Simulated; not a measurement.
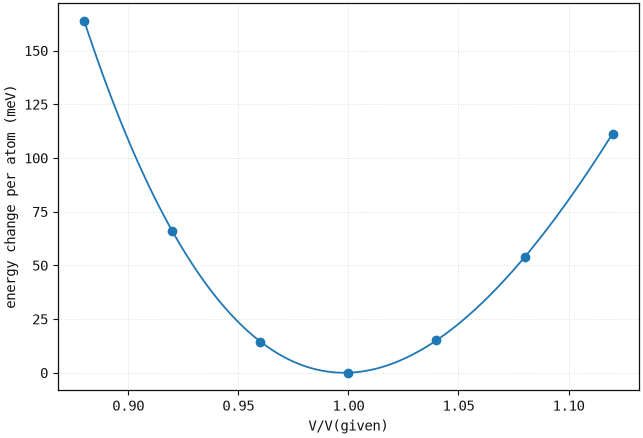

The picture above shows the energy change per atom against V/V(given).

Calculation: plane-wave DFT, scalar-relativistic PAW made under PBE with cores redone for the functional, no dispersion; the given relaxed cell is scaled uniformly, energy at zero smearing counts from the unscaled cell, pressure at the given Fermi-Dirac smearing is positive in compression. Level: PBE, no spin polarisation.

> For which of these solids was it computed?
A. Fe, P6_3/mmc (No. 194), 10.2 Å³/atom
B. Zr, Fm-3m (No. 225), 23.2 Å³/atom
C. Sn, I4_1/amd (No. 141), 28.4 Å³/atom

A, Fe: energy change per atom from 0 meV to 164 meV, V0 10.19 Å³/atom, B0 291 GPa. The others give: Sn, energy change per atom from 0.00 meV to 75.72 meV, V0 28.39 Å³/atom, B0 47.4 GPa; Zr, energy change per atom from 0 meV to 111 meV, V0 23.19 Å³/atom, B0 90.4 GPa.

For Fe, limits of the calculation: held non-magnetic: a magnetic state may lie lower.

For Sn, limits of the calculation: bonds stretch with the cell, so the curve is stiffer than the relaxed crystal.

Time and hardware: 21 timed runs behind this (PBE equation of state) took 5.1 to 71 s of wall time each (median 18 s), on one thread (processor not recorded). The program was a development build.
